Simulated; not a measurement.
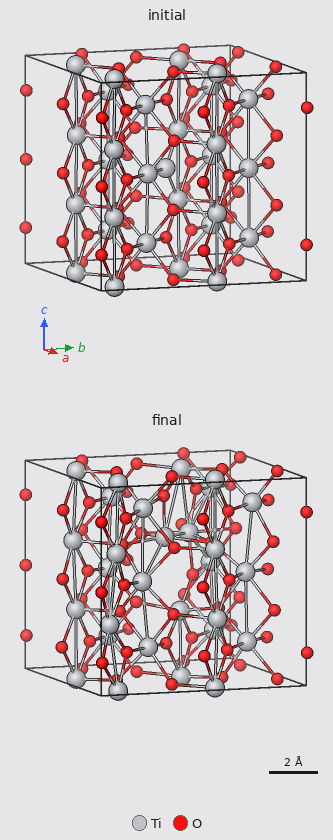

The structure of a defect cell of composition Ti₂₅O₄₇ (cell charge +2) before (top) and after (bottom) a relaxation, at one scale.

Style: ball-and-stick. Shown: the cell of the calculation (origin shifted), slightly off an axis.

Computed with DFT, PBEsol, PAW, plane waves. Set-up: plane-wave cutoff 420 eV; k-point mesh 1 × 1 × 1; mesh shifted by (0.25, 0.25, 0.25); no spin polarisation; atoms relaxed in a fixed cell; force threshold 0.03 eV/Å; at most 80 steps.

Summarise the run.

Answer. After 24 geometry steps the energy has fallen by 11.862 eV per cell of the calculation. Largest force component: 7.1 eV/Å at the start, 0.024 eV/Å at the end. The atom that moves furthest is a Ti atom (1.53 Å along +c). Largest moves by element: Ti 1.53 Å, O 0.52 Å. The cell stays as it was. Among the contacts that change: Ti–Ti 1.957 → 3.618 Å, Ti–Ti 4.596 → 3.051 Å, O–Ti 1.885 → 3.266 Å, O–Ti 3.471 → 2.277 Å. New near contacts form, among them: O–Ti (2.74 → 2.11 Å), O–Ti (2.74 → 2.13 Å), O–Ti (2.75 → 2.06 Å), O–Ti (2.77 → 2.01 Å). Near contacts open, among them: O–Ti (1.88 → 3.27 Å), O–Ti (1.95 → 2.60 Å). Bond angles that change, for instance: Ti–Ti–O 178.6° → 100.3°, Ti–Ti–Ti 139.6° → 66.7°, O–Ti–O 179.5° → 106.7°.

Limits of the set-up: the cell is charged, on a uniform background, and energies carry no finite-size correction.

The PBEsol relaxation behind this (72 atoms in its input) needed 20 s of wall time on one NVIDIA GB200 GPU, with 8 threads of Arm Neoverse V2. The command was `dft run in.yaml --threads 8 --pin off --max-ram 118750MiB --runs-dir r --events-out ev --progress --plain --backend cuda --devices 0, --max-vram 170GiB`. The host was shared, and the program was a development build.
